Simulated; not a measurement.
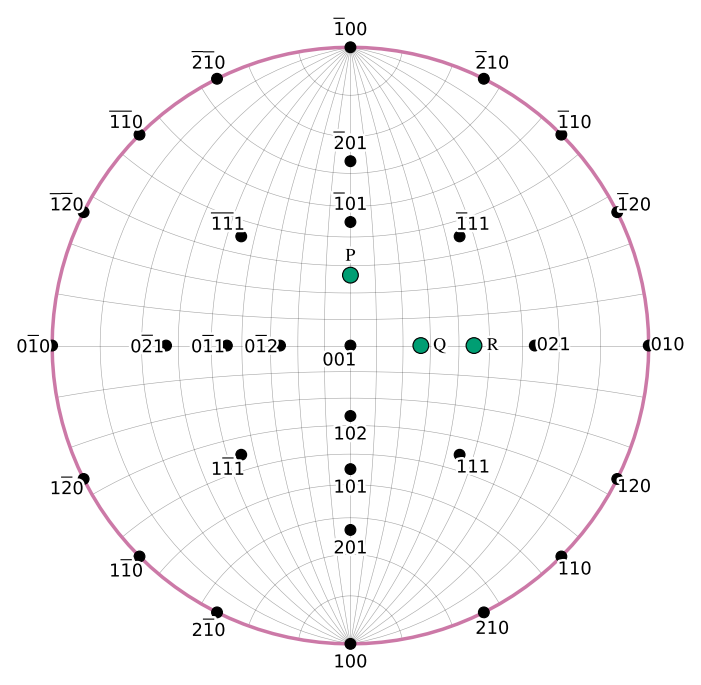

Stereographic projection of plane normals (upper hemisphere) centred on (0 0 1). Crystal: CsCl, the input geometry of an electronic-structure calculation (not necessarily at equilibrium); the starting structure was generated, so it need not be a known form of this composition. All values are computed from the atomic coordinates in the standard setting (tolerance 0.002 Å).

a = 4.141 Å, b = 4.141 Å, c = 4.141 Å, α = 90.00°, β = 90.00°, γ = 90.00°.

Index the poles marked P, Q, R.

P is (−1 0 2), 26.6° from the centre; Q is (0 1 2), 26.6° from the centre; R is (0 1 1), 45.0° from the centre.

Which zone does the coloured great circle trace?

The zone [0 0 1]: its poles satisfy l = 0.

What is the angle between the normals of (1 −2 0) and (0 −1 2), and what are their d_hkl = 1/|g|?

66.4°; d = 1.852 Å and 1.852 Å.

Timing: the HSE06 single point behind this (2 atoms in its input) took 12 s on 4 threads of Arm Neoverse N1, with a peak memory of 0.89 GiB. The host was shared, and the program was a development build.
